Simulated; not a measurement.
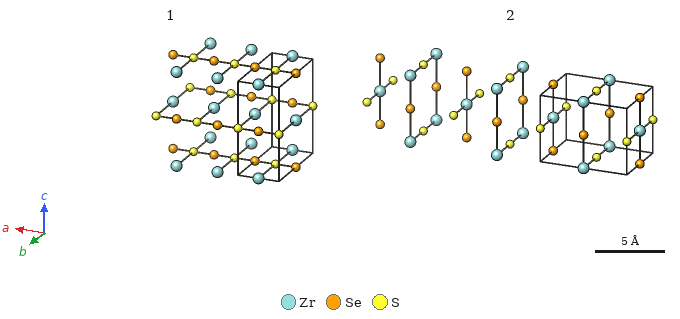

Two geometries of crystalline ZrSeS (a generated structure, set up in Immm) (coarse preliminary run), drawn at one scale. One is the start of a relaxation, the other its converged end. A ball-and-stick model of the conventional cell (2 times the calculation's cell), repeated 3 × 1 × 1 with one cell outlined, seen from a free direction. Lengths and directions refer to the drawn axes.

All numbers below come from DFT PBE, scalar-relativistic, plane waves, PAW. (plane-wave cutoff 420 eV; k-point mesh 6 × 6 × 6; occupations gaussian; smearing width 0.1 eV; no spin polarisation; cell and atoms relaxed; force threshold 0.04 eV/Å; at most 70 steps)

**Which of the two is the end point?**

Structure 2 is the relaxed one. Over 26 accepted moves (29 points after the start) the energy falls by 6483 meV per atom. All forces vanish by symmetry, so only the cell relaxes. Pressure: 68.04 GPa at the start and 0.10 GPa at the end. At 3 points the geometry stayed and the basis and grid were re-selected for the new cell (energy shift of 169 meV per atom at most each time). The atoms keep their places relative to the cell (all moves are under 0.005 Å). Cell: a 3.265 → 6.904 Å (+111.4 %), b 6.354 → 4.874 Å (−23.3 %), c 7.371 → 5.207 Å (−29.4 %). Volume +14.6 %. Some distances before and after: Se–Se 3.265 → 6.904 Å, Zr–Zr 3.265 → 6.904 Å, S–Se 1.633 → 3.452 Å, Se–Zr 3.685 → 2.603 Å. New bonds form, among them: Se–Zr (3.69 → 2.60 Å). Bonds break, among them: S–Se (1.63 → 3.45 Å). The space group stays Immm (No. 71).

Limits of the set-up: layers or molecules are held without a dispersion correction, so any spacing between them is unreliable.

Timing: a run of the PBE cell relaxation behind this (3 atoms in its input) needed 3.2 min of wall time on one thread of Intel Xeon Platinum 8259CL (Skylake/Cascade Lake), with a peak memory of 0.49 GiB. Command: `dft run input.yaml --threads 1 --pin off --max-ram 2560MiB --backend cpu --events-out ev --progress --plain --runs-dir out`. The host was shared, and the program was a development build.
